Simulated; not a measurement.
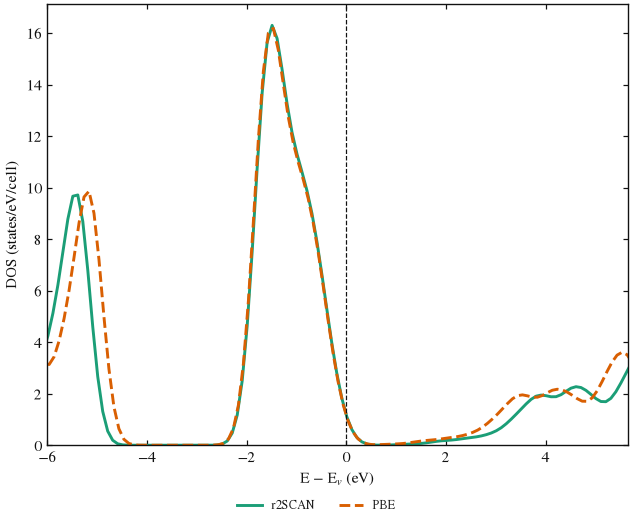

Total densities of states of CuCl (wurtzite type before straining), space group Cmc2_1 (No. 36), 4 atoms in the primitive cell, relaxed with r2SCAN, then under −0.5 % uniaxial x strain (a = 3.74 Å, b = 3.76 Å, c = 6.27 Å, α = 90.00°, β = 90.00°, γ = 119.88°), by two methods on the same cell. The DOS curves are built from the levels of the k mesh with Gaussians 0.55 eV wide, which also blur the band edges; ripples of that width can come from the mesh. Each is counted from its own valence-band top.

What changes from one method to the other?

r2SCAN gives a gap of 1.02 eV and PBE gives a gap of 0.65 eV.

Settings. r2SCAN: built-in PAW set, no spin polarisation, no spin-orbit coupling, 12×12×4 k mesh, 500 eV cutoff, fixed occupations. PBE: built-in PAW set, no spin polarisation, no spin-orbit coupling, 12×12×4 k mesh, 420 eV cutoff, Fermi-Dirac smearing of 0.02 eV.

Gaps are the smallest over all k points computed. LDA, GGA and most meta-GGA functionals understate gaps. The usual form of CuCl is zincblende. r2SCAN: the PAW data sets were made with another functional.

Wall-clock times with 4 atoms in the input: PBE single point, 16 s; r2SCAN single point, 27 s. They ran on 4 threads of Intel Xeon at 2.5 GHz (Skylake/Cascade Lake). This isn't a like-for-like benchmark. The hosts were shared, and the program was a development build.
